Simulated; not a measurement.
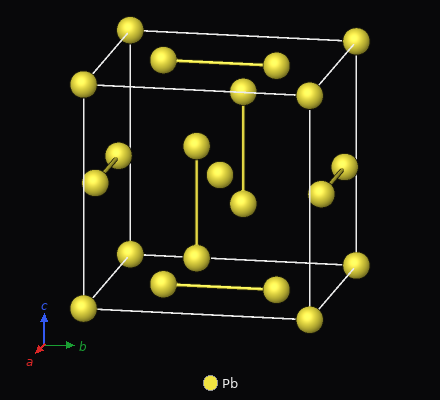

Pb (Pm-3n, No. 223): the geometry relaxed with DFT, PBE, plane waves (420 eV) with PAW, scalar-relativistic; the starting structure was generated, so it need not be a known form of this composition.

```
CELL_PARAMETERS angstrom
6.41061 0.00000 0.00000
0.00000 6.41061 0.00000
0.00000 0.00000 6.41061
ATOMIC_POSITIONS crystal
Pb 0.00000 0.00000 0.00000
Pb 0.50000 0.50000 0.50000
Pb 0.25000 0.00000 0.50000
Pb 0.75000 0.00000 0.50000
Pb 0.50000 0.25000 0.00000
Pb 0.50000 0.75000 0.00000
Pb 0.00000 0.50000 0.25000
Pb 0.00000 0.50000 0.75000
```

What will a Z-contrast image along [221] show? Simulation: incoherent imaging, intensity Z^1.8 per atom, probe width 0.50 Å, thin sample. The probe carries 25 % of its weight in a tail 2.5 times as wide. The display is stretched by a gamma of 0.65; percentages refer to the linear signal.

The columns repeat on a centred rectangular net of 3.02 × 9.07 Å (plane group c2mm). The brightest columns hold 2 Pb per repeat; in falling brightness follow 1 Pb (about 50 %). Brightness is counted from the darkest point of the image. The shortest distance between visible columns is 0.76 Å in projection (between Pb columns). Along the beam the structure repeats every 19.23 Å (by the cell; the image doesn't show it).

```
column  atoms along the beam per repeat  peak brightness
    Pb                             2 Pb            100 %
    Pb                             1 Pb             50 %
```

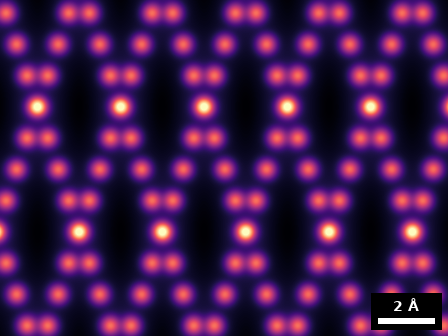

The simulated image.

The PBE relaxation behind this (8 atoms in its input) took 35 s (wall time) on 2 threads (processor not recorded). The program was a development build.
